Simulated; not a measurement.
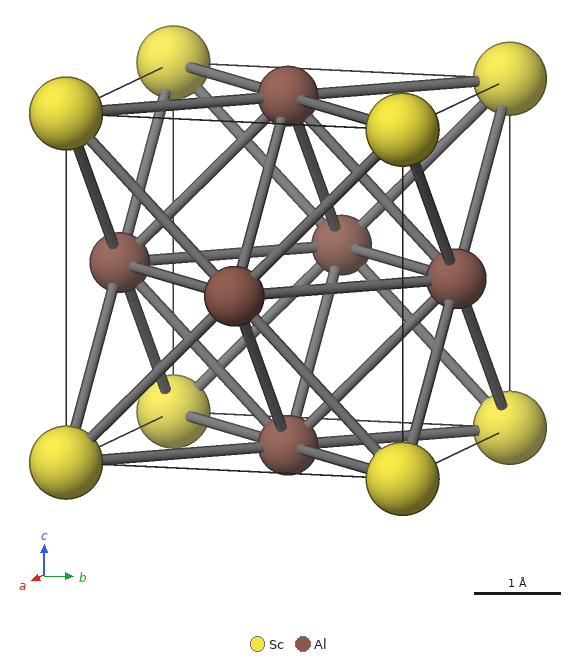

Lattice vibrations of crystalline ScAl3 (a generated structure), space group Pm-3m (No. 221), at the zone centre. Style: ball-and-stick. Shown: the cell of the calculation, slightly off an axis.

Level of theory: DFT PBE, scalar-relativistic, plane waves, PAW.

The input:
```yaml
crystal:
  lattice:
    - [4.1080524653, 0.0, 0.0]
    - [0.0, 4.1080524653, 0.0]
    - [0.0, 0.0, 4.1080524653]
  atoms:
    - { symbol: Sc, position: [0.0, 0.0, 0.0] }
    - { symbol: Al, position: [0.0, 0.5, 0.5] }
    - { symbol: Al, position: [0.5, 0.0, 0.5] }
    - { symbol: Al, position: [0.5, 0.5, 0.0] }
basis:
  ecutwfc: 420
kpoints:
  mp_grid: { grid: [12, 12, 12] }
hamiltonian:
  xc: pbe
scf:
  occupations: { method: fermi_dirac, width: 0.15 }
output:
  eigenvalues: true
phonons:
  method: dfpt
  eigenvectors: true
  qmesh: [2, 2, 2]
  temperatures: { t_max: 1000, t_step: 100 }
  qpath:
    path:
      - [[0.0, 0.0, 0.0], [0.0, 0.5, 0.0], [0.5, 0.5, 0.0], [0.0, 0.0, 0.0], [0.5, 0.5, 0.5], [0.0, 0.5, 0.0]]
      - [[0.5, 0.5, 0.5], [0.5, 0.5, 0.0]]
    npoints: 8
```

Command:
```bash
dft run input.yaml --threads 1 --pin off --max-ram 2560MiB --backend cpu --events-out ev --progress --plain --runs-dir out
```

The frequencies depend somewhat on the k-mesh and the smearing.

> Give the spectrum at this point.

The calculation's cell holds 4 atoms, so there are 9 optical modes, in 3 levels. The optical modes span 2T₁u + T₂u. No level is unstable.

```
level  symmetry  frequency (cm⁻¹)         activity
    1       T₁u               230  infrared-active
    2       T₂u               251           silent
    3       T₁u               328  infrared-active
```

In this calculation the crystal has no gap, so free carriers would screen its infrared response.

The displacement patterns (one member of each degenerate set):

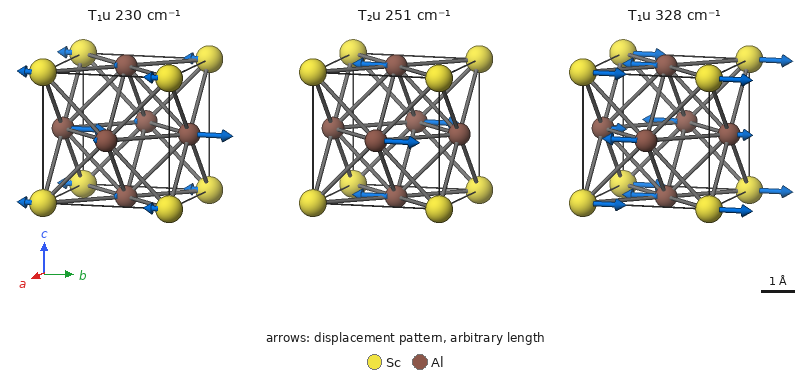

A run of the PBE phonon calculation behind this needed 11 min of wall time on one thread of Intel Xeon Platinum 8259CL (Skylake/Cascade Lake), with a peak memory of 1.2 GiB. The host was shared, and the program was a development build.
